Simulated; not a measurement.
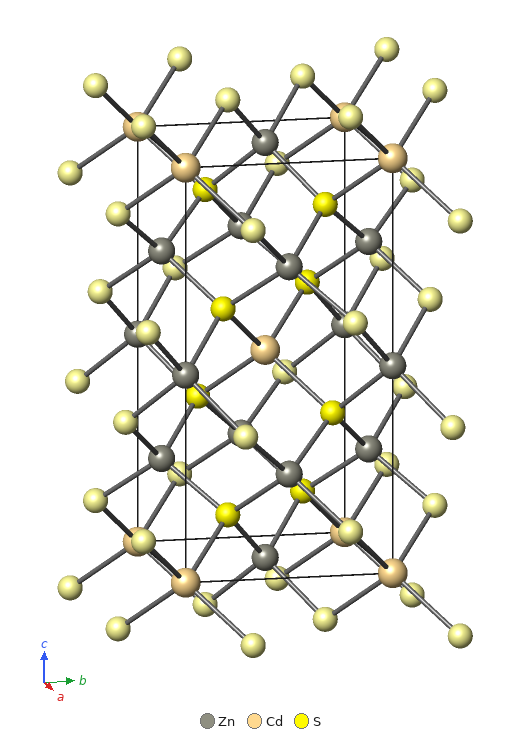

Drawn in the ball-and-stick manner and seen slightly off an axis. The parallelepiped is the conventional unit cell. Periodic images bonded to atoms of the box are shown as well, in fainter colours.

Zn₃CdS₄, space group I-42m (No. 121), a = 5.568 Å, b = 5.568 Å, c = 11.088 Å, α = 90.00°, β = 90.00°, γ = 90.00°. Provenance: a structure type filled with these elements by a generator (whether the compound takes this form wasn't checked). Earlier steps of the study may have refined or changed the cell and positions. The program was used for an electronic-structure calculation on it.

This one geometry was computed with an electronic-structure code (DFT, plane waves, PAW) at three levels of theory: PBE, r2SCAN and PBEsol.

### Which level gives the highest pressure at this volume, and what does that say about its equilibrium volume?

Highest: PBE (0.0 GPa), which points to the largest equilibrium volume. Lowest, with the smallest volume: PBEsol (-3.3 GPa). Levels within 0.5 GPa of each other can't be told apart.

### How does the band gap change with the level of theory?

PBEsol: a gap of 1.55 eV, direct; PBE: a gap of 1.68 eV, direct; r2SCAN: a gap of 2.19 eV, direct.

### Collect the results in a table.

| level | cutoff (eV) | k-mesh of the run's cell | gap (eV) | pressure (GPa) |
| --- | --- | --- | --- | --- |
| PBE | 420 | 8×8×8 | 1.68 | 0.0 |
| r2SCAN | 500 | 8×8×8 | 2.19 | -2.0 |
| PBEsol | 420 | 8×8×8 | 1.55 | -3.3 |

Gaps are taken on the k-mesh or band path of each run.

Wall time of the runs with 8 atoms in the input: PBEsol single point, 5.3 min; PBE single point, 7.7 min; r2SCAN single point, 7.9 min. They ran on one thread of Intel Xeon at 2.7 GHz. Launch command: `dft run input.yaml --threads 1 --pin off --max-ram 2560MiB --backend cpu --events-out ev --progress --plain --runs-dir out`. Each time covers all that its run computed. The hosts were shared with other jobs. The program was a development build.
